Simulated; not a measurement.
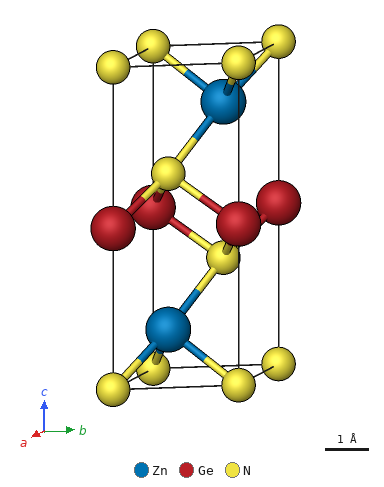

Structure drawing (ball-and-stick), viewed slightly off an axis. Thin lines show the conventional unit cell, with boundary atoms drawn in all their periodic places. Cell: a = 3.00 Å, b = 3.00 Å, c = 7.67 Å, α = 90.00°, β = 90.00°, γ = 120.00°.

Provenance: a structure type filled with these elements by a generator (whether the compound takes this form wasn't checked). Earlier steps of the study may have refined or changed the cell and positions. The program was used for an electronic-structure calculation on it.

**State composition, symmetry and coordination.**

It has the composition Zn$_{2}$GeN$_{3}$. Symmetry: P-3m1 (No. 164), primitive hexagonal lattice. Cell content 2 Zn, 1 Ge, 3 N; Z = 1. The Zn atoms are each bonded to six N in a distorted octahedral arrangement at about 2.1 to 2.3 Å. Ge is linked to six N in an octahedral arrangement at about 2.1 Å. N takes two kinds of site: 2d with three Zn and three Ge in a distorted octahedral arrangement (about 2.3 Å to Zn, 2.1 Å to Ge); 1a with six Zn in an octahedral arrangement at about 2.1 Å. The bonds build a three-dimensional framework.

Method used: DFT PBE, scalar-relativistic, plane waves, PAW. It ran with a kinetic-energy cutoff of 420 eV, k-grid 12×12×6, Gaussian smearing of 0.1 eV, no spin polarisation.

**Is the electronic structure metallic or gapped?**

No gap: in this calculation bands cross the Fermi level.

**How are the electrons shared out in a Bader analysis?**

Zn +1.15 e; Ge +1.95 e; N -1.49 to -1.28 e.

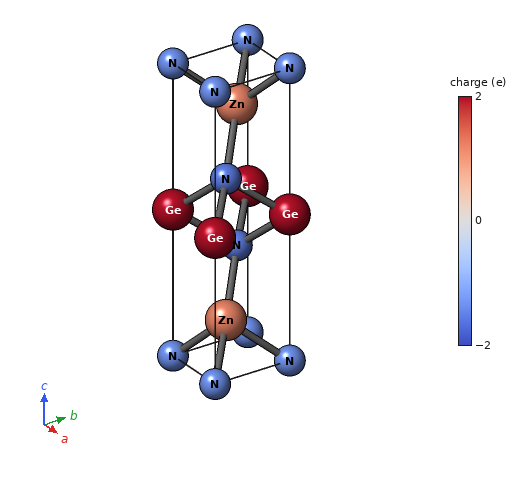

The atoms coloured by those charges. The run's cell of 6 atoms is drawn.

**Do the forces and the stress vanish for this geometry?**

Yes. All forces vanish to within 0.01 eV/Å. The pressure is 0.0 GPa, close to zero.

Run time: the PBE single point behind this (6 atoms in its input) took 58 s on one thread of Intel Xeon 6975P-C (Granite Rapids), with a peak memory of 0.61 GiB. Command: `dft run input.yaml --threads 1 --pin off --max-ram 2560MiB --backend cpu --events-out ev --progress --plain --runs-dir out`. The host was shared, and the program was a development build.
